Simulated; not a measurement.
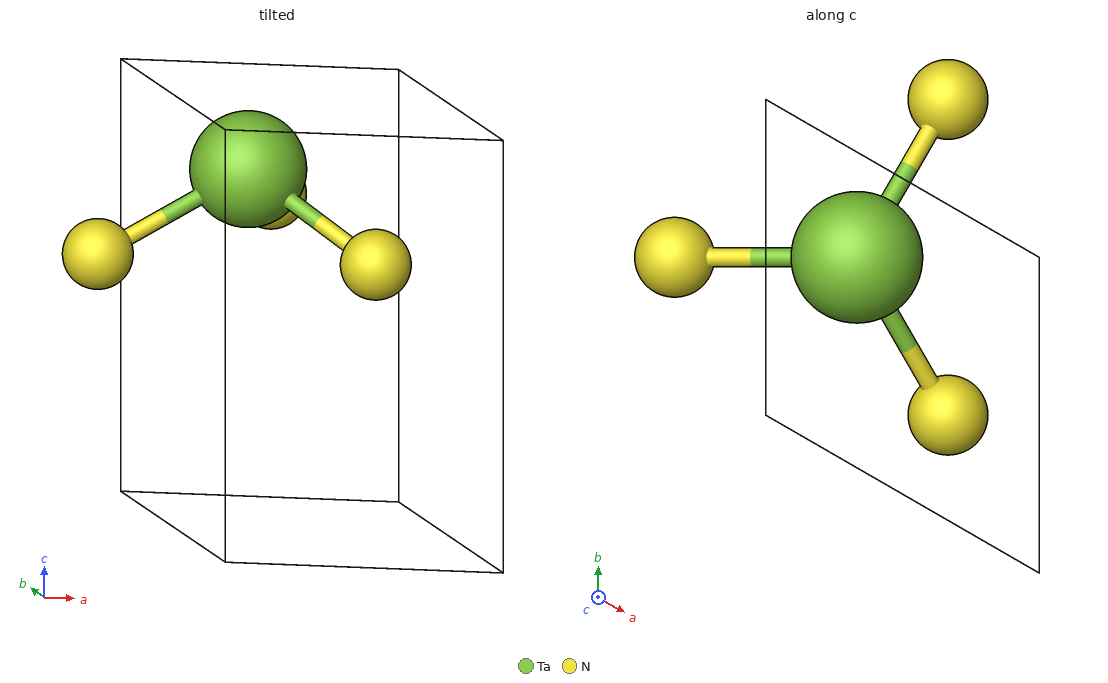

A ball-and-stick rendering, viewed slightly off an axis and along the c axis. The conventional unit cell is outlined; an atom on or near a face, edge or corner is repeated at each equivalent position. Some neighbours outside the box are added. Cell: a = 3.14 Å, b = 3.14 Å, c = 5.03 Å, α = 90.00°, β = 90.00°, γ = 120.00°.

Origin of the cell: a random cell made by a generator, so it need not be a real form of the compound. Earlier steps of the study, as a rule a relaxation of our own, may have changed the cell and positions, so they can lie some per cent off the listed ones. A calculation with the program used it as input.

**Notes on the structure:**

The stoichiometry is TaN. The symmetry is that of P3m1 (No. 156), on a primitive hexagonal lattice. With Z = 1, the cell contains 1 Ta, 1 N. The neighbours of Ta are three N in a trigonal pyramidal arrangement at about 2.0 Å. Each N has three Ta in a trigonal pyramidal arrangement at about 2.0 Å. Some metal-metal contacts may not be counted. The contacts within bonding distance build TaN layers parallel to (001).

Computational set-up: DFT PBE, scalar-relativistic, plane waves, PAW, E_cut = 420 eV, a 12×12×8 sampling of the Brillouin zone, Gaussian smearing of 0.02 eV, no spin polarisation.

**Is it conducting or gapped at this level?**

A semiconductor at this level, with a gap of 0.45 eV, indirect.

**Give the Bader charge of each element.**

Ta +1.53 e; N -1.53 e.

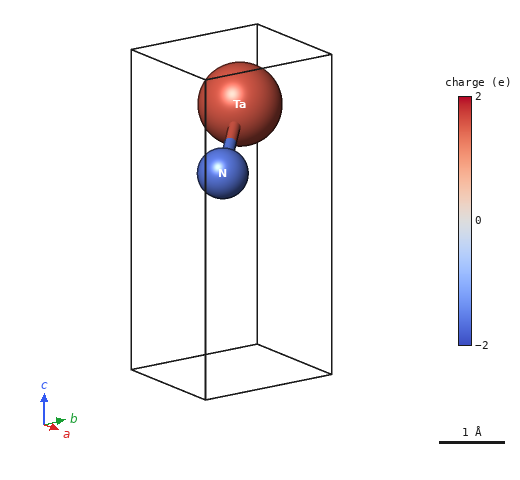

The atoms coloured by those charges. The run's cell of 2 atoms is drawn.

**Are forces and stress small enough to call this relaxed?**

Yes. All forces vanish to within 0.01 eV/Å. The pressure is 0.0 GPa, close to zero.

The PBE single point behind this (2 atoms in its input) took 46 s on one thread of AMD EPYC 7B13 (Zen 3), with a peak memory of 0.44 GiB. Launch command: `dft run input.yaml --threads 1 --pin off --max-ram 2560MiB --backend cpu --events-out ev --progress --plain --runs-dir out`. The host was shared, and the program was a development build.
